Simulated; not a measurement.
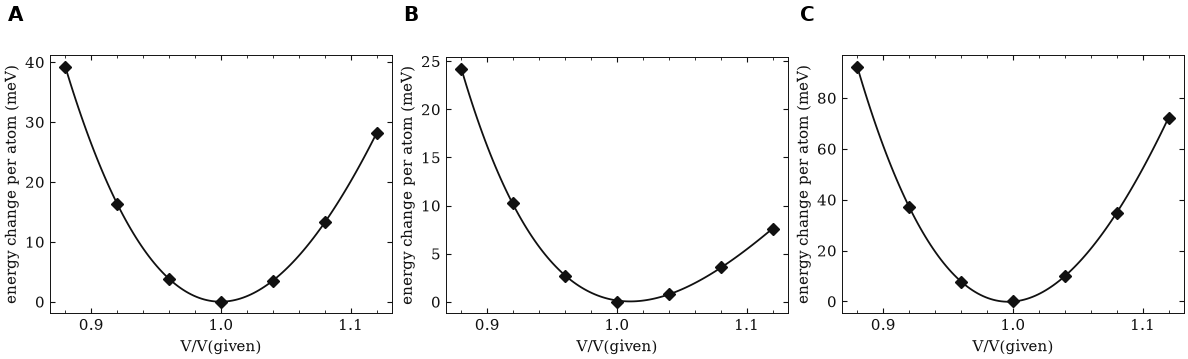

Each panel shows the energy change per atom against V/V(given) for one of these solids: Ca, Fm-3m (No. 225), 42.2 Å³/atom; Hf, Pm-3m (No. 221), 24.8 Å³/atom; Hg, P6/mmm (No. 191), 29.4 Å³/atom.

How it was computed, with an electronic-structure code: plane-wave DFT, scalar-relativistic PAW made under PBE with cores redone for the functional, no dispersion; the given relaxed cell is scaled uniformly, energy at zero smearing counts from the unscaled cell, pressure at the given Fermi-Dirac smearing is positive in compression. Level: PBE, no spin polarisation.

> Match the panels to the solids.

A is Ca (energy change per atom from 0.00 meV to 39.16 meV, V0 42.16 Å³/atom, B0 17.4 GPa); B is Hg (energy change per atom from 0.00 meV to 24.15 meV, V0 29.65 Å³/atom, B0 9.97 GPa); C is Hf (energy change per atom from 0.00 meV to 92.11 meV, V0 24.74 Å³/atom, B0 72.7 GPa).

For Hg, limits of the calculation: no dispersion: the cell expands far past the measured one.

Run times: 21 timed runs behind this (PBE equation of state) took 2.9 to 19 s of wall time each (median 8 s), on one thread (processor not recorded). The program was a development build.
